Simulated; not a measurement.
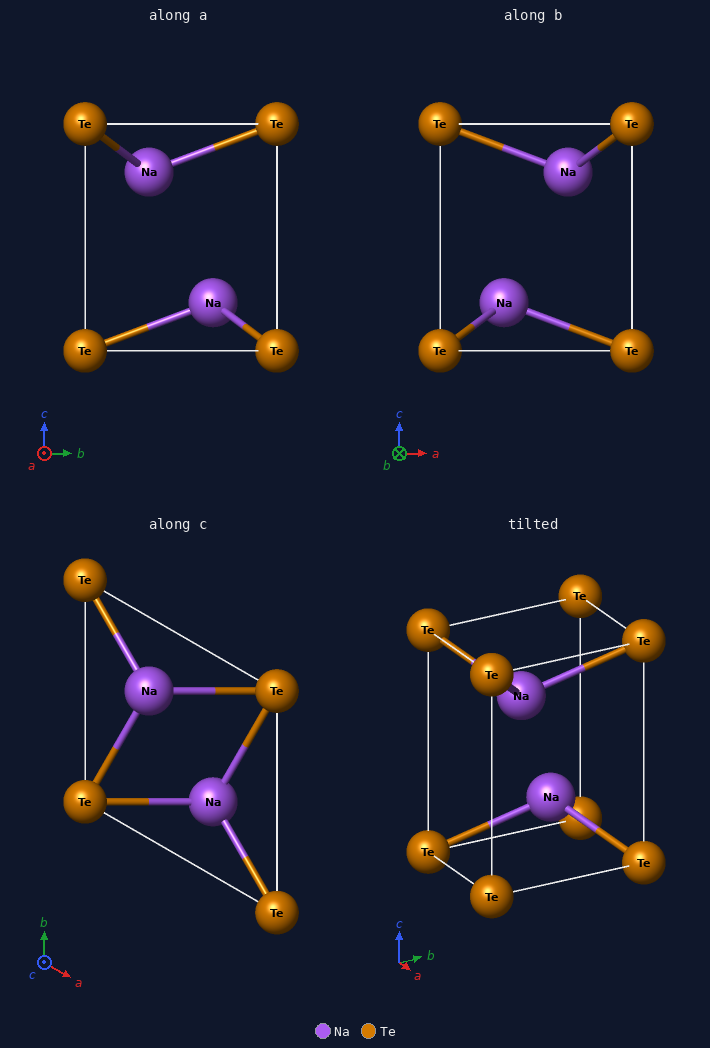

The image is a ball-and-stick drawing of a crystal, viewed along the a axis, along the b axis, along the c axis and slightly off an axis. The lines enclose the conventional unit cell; boundary atoms appear with their images.

Lattice parameters: a = 4.9944 Å, b = 4.9944 Å, c = 5.1132 Å, α = 90.000°, β = 90.000°, γ = 120.000°.

> Put the structure into a CIF in P1 with every atom of the cell, with free fractional coordinates to two decimals.

```cif
data_structure
_symmetry_space_group_name_H-M 'P 1'
_symmetry_Int_Tables_number 1
_cell_length_a 4.9944
_cell_length_b 4.9944
_cell_length_c 5.1132
_cell_angle_alpha 90.000
_cell_angle_beta 90.000
_cell_angle_gamma 120.000
_cell_volume 110.46
loop_
_atom_site_label
_atom_site_type_symbol
_atom_site_fract_x
_atom_site_fract_y
_atom_site_fract_z
_atom_site_occupancy
Na1 Na 0.3333 0.6667 0.21 1
Na2 Na 0.6667 0.3333 0.79 1
Te1 Te 0.00 0.00 0.00 1
```

Origin of the cell: a structure type filled with these elements by a generator (whether the compound takes this form wasn't checked). Earlier steps of the study, as a rule a relaxation of our own, may have changed the cell and positions, so they can lie some per cent off the listed ones. A calculation with the program used it as input.

Run time: the PBE single point behind this (3 atoms in its input) took 29 s of wall time on 2 threads of Arm Neoverse V1, with a peak memory of 0.62 GiB. Launch command: `dft run input.yaml --threads 2 --pin off --max-ram 2662MiB --backend cpu --events-out ev --progress --plain --runs-dir out`. The host was shared with other jobs. The program was a development build.
